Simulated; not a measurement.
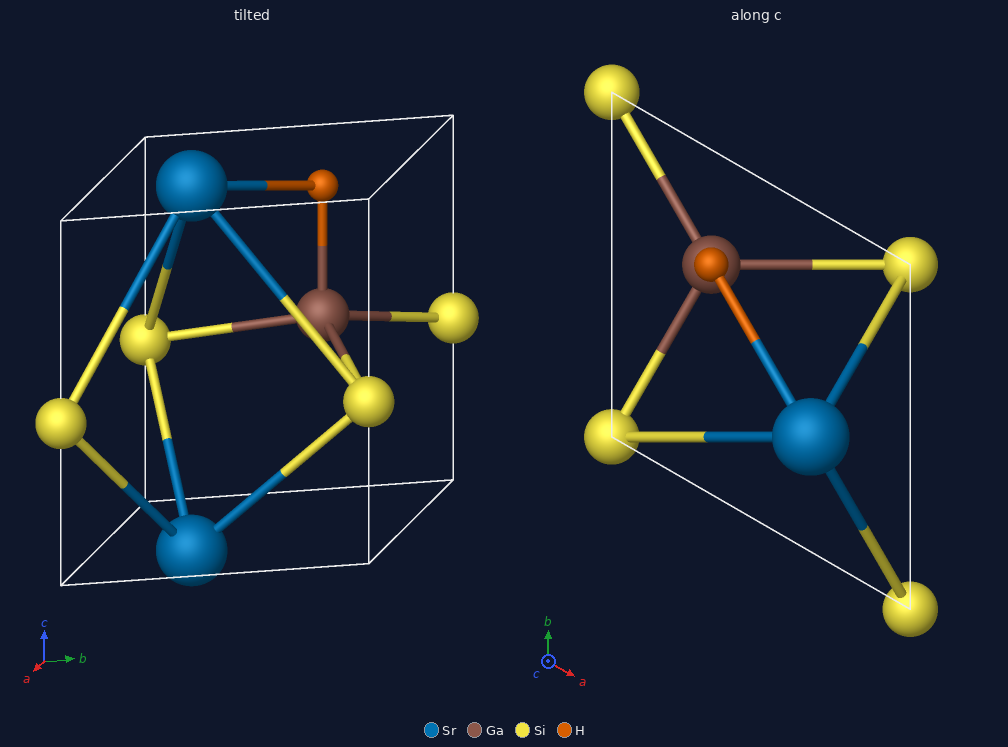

We look at a ball-and-stick model of the crystal slightly off an axis and along the c axis. The conventional unit cell is drawn as a box.

SrGaSiH, space group P3m1 (No. 156), a = 4.191 Å, b = 4.191 Å, c = 4.993 Å, α = 90.00°, β = 90.00°, γ = 120.00°. The model was built from a structure as deposited in the Crystallography Open Database. Earlier steps of the study, as a rule a relaxation of our own, may have changed the cell and positions, so they can lie some per cent off the listed ones. It went into a calculation with the program.

This one geometry was computed with an electronic-structure code (DFT, plane waves, PAW) at three levels of theory: HSE06, PBEsol and PBE.

Which level gives the highest pressure at this volume, and what does that say about its equilibrium volume?

Highest: PBE (0.0 GPa), which points to the largest equilibrium volume. Lowest, with the smallest volume: PBEsol (-2.4 GPa). Levels within 0.5 GPa of each other can't be told apart.

How does the band gap change with the level of theory?

PBEsol: a gap of 0.35 eV, indirect; PBE: a gap of 0.46 eV, indirect; HSE06: a gap of 0.94 eV, indirect.

Collect the results in a table.

| level | cutoff (eV) | k-mesh of the run's cell | gap (eV) | pressure (GPa) |
| --- | --- | --- | --- | --- |
| HSE06 | 420 | 6×6×4 | 0.94 | -0.8 |
| PBEsol | 420 | 12×12×8 | 0.35 | -2.4 |
| PBE | 420 | 12×12×8 | 0.46 | 0.0 |

Gaps are taken on the k-mesh or band path of each run.

Wall-clock times with 4 atoms in the input: PBEsol single point, 1.7 min; PBE single point, 2.3 min; HSE06 single point, 11 min. They ran on one thread of Intel Xeon at 2.7 GHz. Launch command: `dft run input.yaml --threads 1 --pin off --max-ram 2560MiB --backend cpu --events-out ev --progress --plain --runs-dir out`. Each time covers all that its run computed. The hosts were shared, so the times are rough. The program was a development build.
